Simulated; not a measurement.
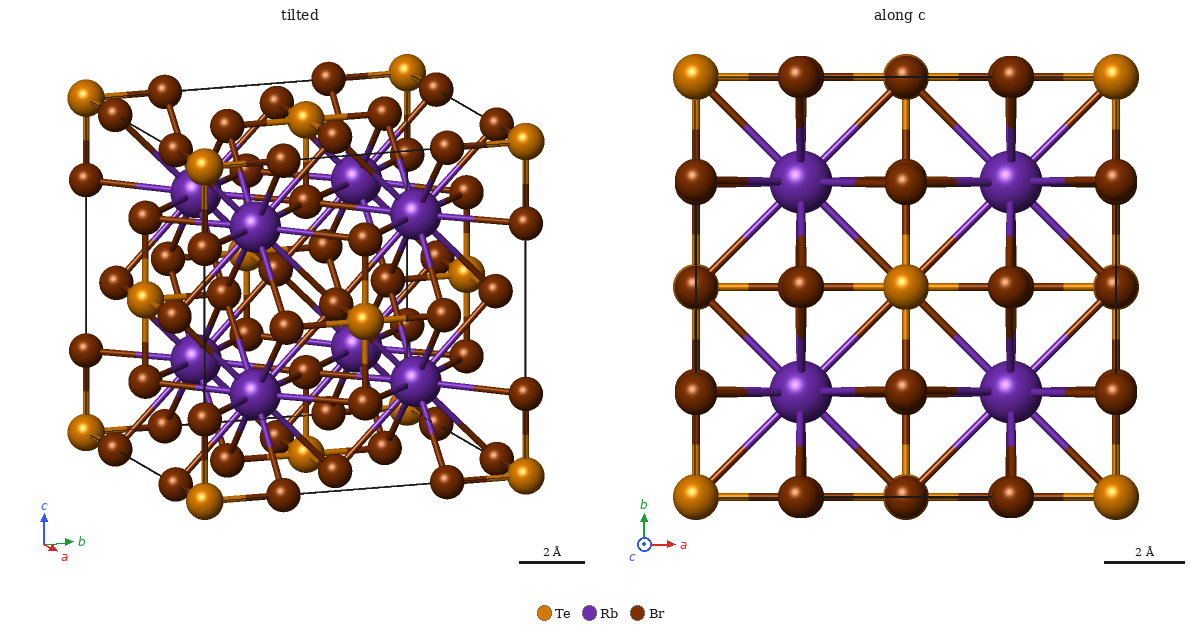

Ball-and-stick drawing of the structure, looking slightly off an axis and along the c axis. The conventional unit cell is outlined; an atom on or near a face, edge or corner is repeated at each equivalent position. Cell: a = 10.58 Å, b = 10.58 Å, c = 10.58 Å, α = 90.00°, β = 90.00°, γ = 90.00°.

Origin: a generated cell, made by putting these elements into a known structure type (the compound may or may not exist in this form); unrelaxed. A calculation with the program used it as input.

### What is this?

The structure is one of Rb₂TeBr₆. It is face-centred cubic, space group Fm-3m (No. 225). One cell contains 8 Rb, 4 Te, 24 Br, 36 atoms in all. Te is surrounded by six Br in an octahedral arrangement at about 2.6 Å. Around each Rb lie twelve Br in a cuboctahedral arrangement at about 3.7 Å. Br bonds to four Rb and one Te in a distorted square pyramidal arrangement (about 3.7 Å to Rb, 2.6 Å to Te). With all bonds counted the structure is a three-dimensional framework. Leaving out the bonds to Rb, what remains is separate TeBr6 groups.

Computed with an electronic-structure code, DFT, PAW plane waves, PBEsol. Settings: a 420 eV plane-wave basis, k-points about 0.26 Å⁻¹ apart, Fermi-Dirac smearing of 0.043 eV, no spin polarisation.

### Classify it as metallic or gapped, with the value.

A semiconductor at this level, with a gap of 1.98 eV on the k-mesh.

### How are the electrons shared out in a Bader analysis?

Rb +0.86 e; Te +1.43 e; Br -0.52 e.

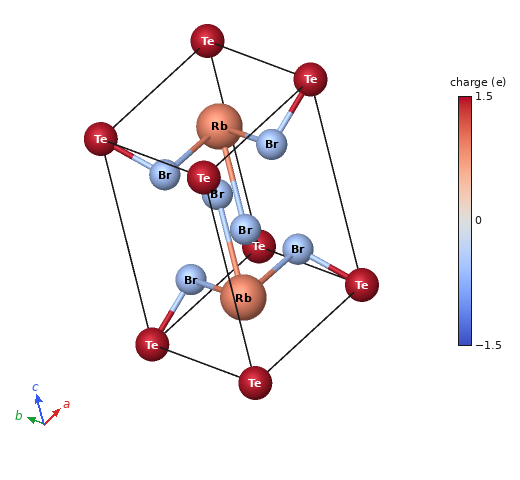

The atoms coloured by those charges. The run's cell of 9 atoms is drawn, so axes and origin can differ from the first picture.

### Does the calculation find this structure at rest?

No. The largest force is 1.13 eV/Å, on Br. The pressure is 3.1 GPa, so the cell would expand.

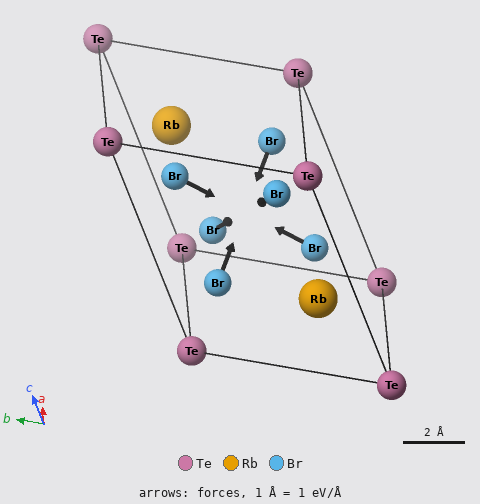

The forces as arrows. The run's cell of 9 atoms is drawn, so axes and origin can differ from the first picture.

The run behind this (9 atoms in its input) needed 68 s on one thread (processor not recorded). The program was a development build.
